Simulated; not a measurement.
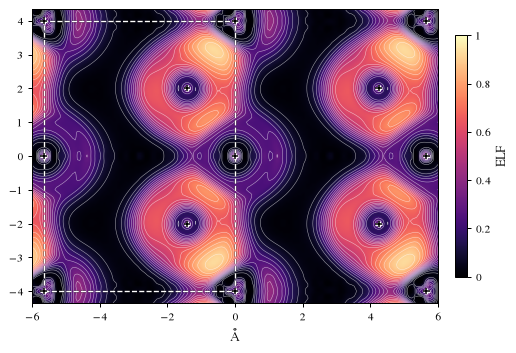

The ELF on a plane through atoms (crosses mark nuclei in the plane).

Method: DFT PBEsol, scalar-relativistic, plane waves, PAW.

Candidates:
A. Ba₄InSn₁₁, a = 11.00 Å, b = 7.16 Å, c = 12.44 Å, α = 90.00°, β = 90.00°, γ = 90.00°. Space group Amm2; a generated structure, not necessarily the stable one; computed without spin polarisation.
B. AlGa₃As₄, a = 5.66 Å, b = 5.66 Å, c = 5.66 Å, α = 90.00°, β = 90.00°, γ = 90.00°. Space group P-43m; a generated structure, not necessarily the stable one.

> Which system is this?

Candidate B: AlGa₃As₄ on the (110) plane of the conventional cell, which holds Al, Ga and As. Ga–As (2.45 Å): the ELF peaks at about 0.80 between the atoms (localised, covalent bonding). Al–As (2.45 Å): the ELF peaks at about 0.95 between the atoms; localised, covalent bonding.

Time and hardware: of two timed runs behind this (inputs of 8 to 16 atoms), the shorter took 20 s of wall time and the longer 43 s, on 2 to 4 threads of Intel Xeon 6975P-C (Granite Rapids). The hosts were shared, so the times are rough. The program was a development build.
